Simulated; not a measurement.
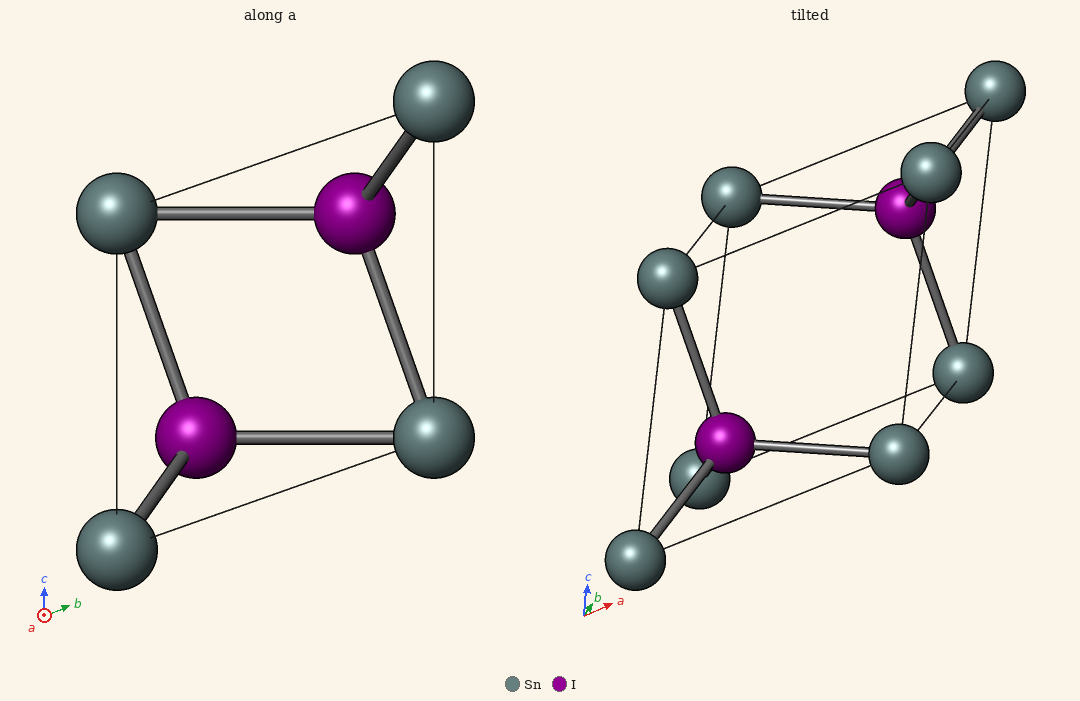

We look at a ball-and-stick model of the crystal along the a axis and slightly off an axis. The edges of the simulation cell are marked.

Here is the input:
```yaml
crystal:
  lattice:
    - [0.0, 3.8809312254, 3.8809312254]
    - [3.8809312254, 0.0, 3.8809312254]
    - [3.8809312254, 3.8809312254, 0.0]
  atoms:
    - { symbol: Sn, position: [0.0, 0.0, 0.0] }
    - { symbol: I, position: [0.75, 0.75, 0.75] }
    - { symbol: I, position: [0.25, 0.25, 0.25] }
kpoints:
  mp_grid: { grid: [6, 6, 6] }
  band_path:
    path:
      - [0.0, 0.0, 0.0]
      - [0.5, 0.0, 0.5]
      - [0.625, 0.25, 0.625]
      - [0.375, 0.375, 0.75]
      - [0.5, 0.5, 0.5]
      - [0.5, 0.25, 0.75]
    npoints: 1
hamiltonian:
  xc: r2scan
  dispersion: rvv10
scf:
  occupations: { method: fermi_dirac, width: 0.03 }
  n_extra_bands: 4
output:
  forces: true
  stress: true
  eigenvalues: true
```
Run as:
```sh
dft run input.yaml --threads 2 --pin off --max-ram 2211MiB --backend cpu --events-out ev --progress --plain --runs-dir out
```

Results below were computed with DFT, r2SCAN+rVV10, plane waves, PAW; the settings were an energy cutoff of 500 eV, k-grid 6×6×6, Fermi-Dirac smearing of 0.03 eV, no spin polarisation.

Question: Predict the gap.

Answer: A semiconductor at this level, with a gap of 1.72 eV, indirect; the smallest direct gap is 2.14 eV.

Question: Which way would the volume go on relaxing?

Answer: The computed pressure is 0.0 GPa, close to zero.

It derives from a structure type filled with these elements by a generator (whether the compound takes this form wasn't checked). Earlier steps of the study may have refined or changed the cell and positions. The program was used for an electronic-structure calculation on it.

The r2SCAN+rVV10 single point behind this (3 atoms in its input) needed 7.5 s on 2 threads of Arm Neoverse V2, with a peak memory of 0.82 GiB. The host was shared with other jobs. The program was a development build.
